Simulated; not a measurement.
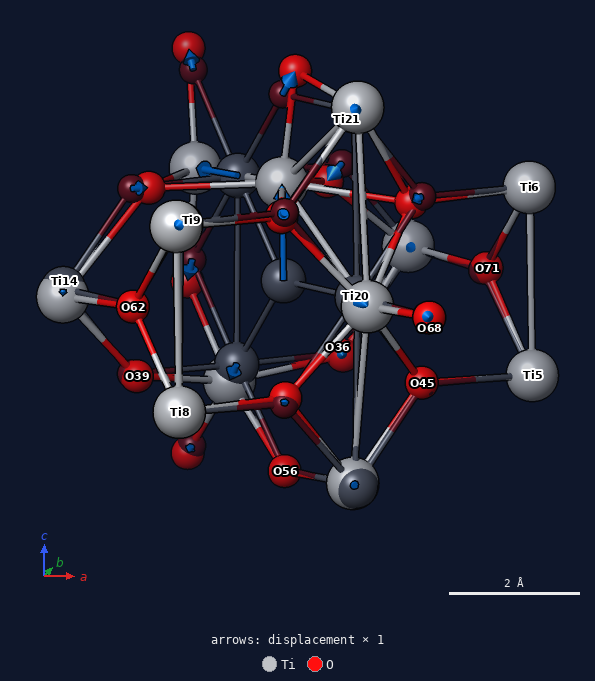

This is a relaxation of a defect cell of composition Ti₂₅O₄₇ (cell charge +2). The starting structure is drawn faded, the final one solid; blue arrows show the displacements, at their true length.

The picture is a ball-and-stick view of the atoms within 4.2 Å of the atom that moves most (axes of the cell of the calculation (origin shifted)), seen slightly off an axis.

Method: DFT, PBEsol, PAW, plane waves. (plane-wave cutoff 420 eV; k-point mesh 1 × 1 × 1; mesh shifted by (0.25, 0.25, 0.25); no spin polarisation; atoms relaxed in a fixed cell; force threshold 0.03 eV/Å; at most 80 steps)

> What happened in the run?

The energy falls by 11.862 eV per cell of the calculation in 24 geometry steps. The largest force component goes from 7.1 to 0.024 eV/Å. The atom that moves furthest is a Ti atom (1.53 Å along +c). By element the largest moves are Ti 1.53 Å, O 0.52 Å. The cell stays as it was. Among the contacts that change: Ti–Ti 1.957 → 3.618 Å, O–Ti 1.885 → 3.266 Å, O–Ti 2.904 → 1.799 Å, Ti–Ti 3.547 → 2.591 Å. New near contacts form, among them: O–Ti (2.74 → 2.11 Å), O–Ti (2.74 → 2.13 Å), O–Ti (2.75 → 2.06 Å), O–Ti (2.77 → 2.01 Å). Near contacts open, among them: O–Ti (1.88 → 3.27 Å). Bond angles that change, for instance: Ti–Ti–Ti 130.7° → 142.9°, Ti–O–Ti 130.2° → 119.8°, Ti–O–Ti 132.0° → 122.1°.

Limits of the set-up: the cell is charged, on a uniform background, and energies carry no finite-size correction.

Run time: the PBEsol relaxation behind this (72 atoms in its input) took 20 s on one NVIDIA GB200 GPU, with 8 threads of Arm Neoverse V2. Command: `dft run in.yaml --threads 8 --pin off --max-ram 118750MiB --runs-dir r --events-out ev --progress --plain --backend cuda --devices 0, --max-vram 170GiB`. The host was shared, and the program was a development build.
